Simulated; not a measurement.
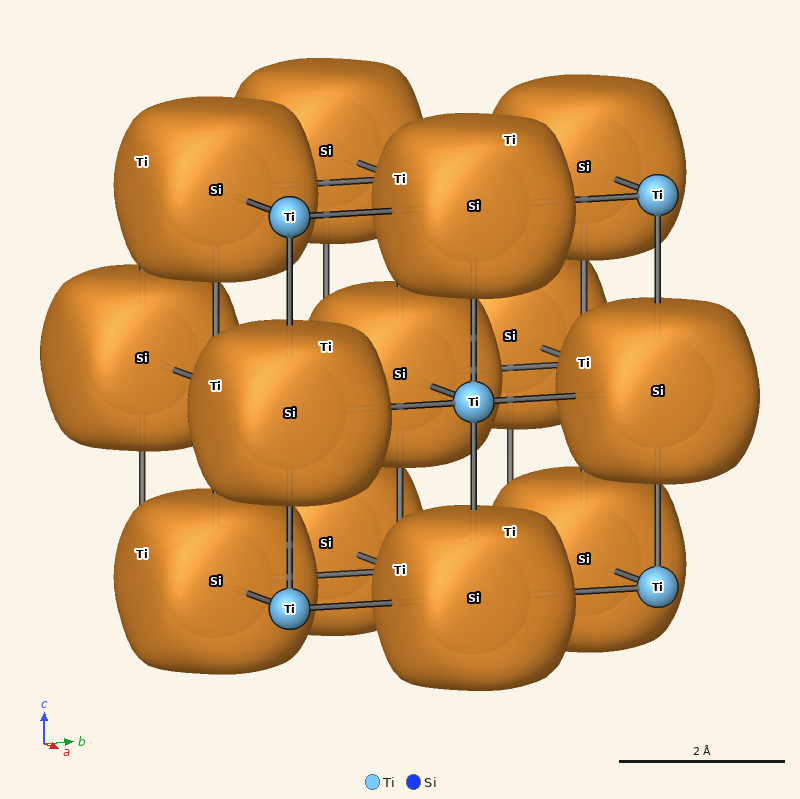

*TiSi. Isosurface of the ELF at 0.6 (orange), seen slightly off an axis. Core shells and regions of very low density are left out. Sticks mark near contacts.*

Space group Fm-3m; a generated structure, not necessarily the stable one; changed on purpose from its base cell (volume × 0.884 of the coarse rest volume); computed pressure about 19 GPa in this cell; computed without spin polarisation.

All numbers below come from DFT PBEsol, scalar-relativistic, plane waves, PAW.

Where are the electrons localised?

The surface consists of four regions wrapped around Si (the valence shell of each), counted in one cell of 8 atoms. Any copies at cell faces, edges or corners count once. Along the contacts the grid gives the following. Ti–Si (2.42 Å): the ELF peaks at about 0.70 in the valence shell of Si, 0.9 Å from its nucleus, and is about 0.45 at the midpoint.

Does the calculation make it a metal, or give it a gap?

It has no gap at the Fermi level at this level of theory.

Time and hardware: the PBEsol single point behind this (2 atoms in its input) needed 6.9 s (wall time) on one thread of Arm Neoverse N1. Command: `dft run input.yaml --threads 1 --pin off --max-ram 1228MiB --backend cpu --events-out ev --progress --plain --runs-dir out`. The host was shared, and the program was a development build.
